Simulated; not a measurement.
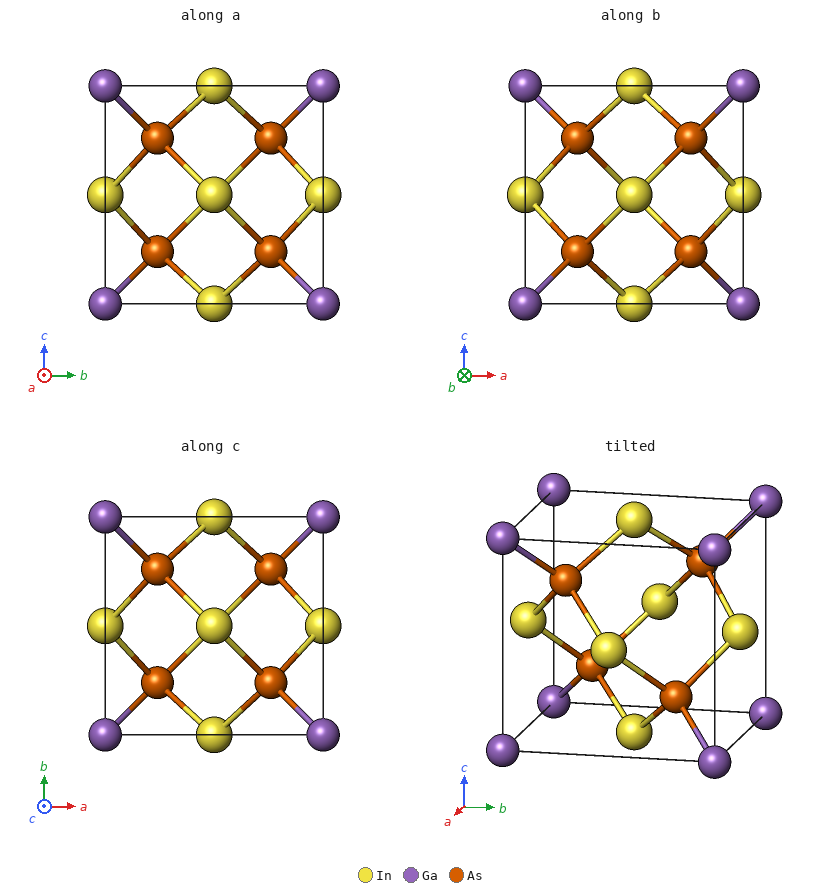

Crystal structure, ball-and-stick style, seen along the a axis, along the b axis, along the c axis and slightly off an axis. Thin lines show the conventional unit cell, with boundary atoms drawn in all their periodic places.

Lattice parameters: a = 5.953 Å, b = 5.953 Å, c = 5.953 Å, α = 90.00°, β = 90.00°, γ = 90.00°. Put a along x and b in the xy plane.

Transcribe the picture into a POSCAR file, with free fractional coordinates to two decimals.

```
In Ga As
1.0
     5.953    0.000    0.000
     0.000    5.953    0.000
     0.000    0.000    5.953
In Ga As
3 1 4
Direct
  0.00 0.50 0.50
  0.50 0.50 0.00
  0.50 0.00 0.50
  0.00 0.00 0.00
  0.76 0.24 0.76
  0.76 0.76 0.24
  0.24 0.24 0.24
  0.24 0.76 0.76
```

Starting structure: a structure type filled with these elements by a generator (whether the compound takes this form wasn't checked). The cell was then strained or its atoms displaced on purpose. The atoms were relaxed in a fixed cell with DFT PBE, scalar-relativistic, plane waves, PAW.

The PBE relaxation behind this (8 atoms in its input) needed 24 s of wall time on 4 threads of Arm Neoverse N1, with a peak memory of 0.71 GiB. Launch command: `dft run input.yaml --threads 4 --pin off --max-ram 8192MiB --backend cpu --events-out ev --progress --plain --runs-dir out`. The host was shared with other jobs. The program was a development build.
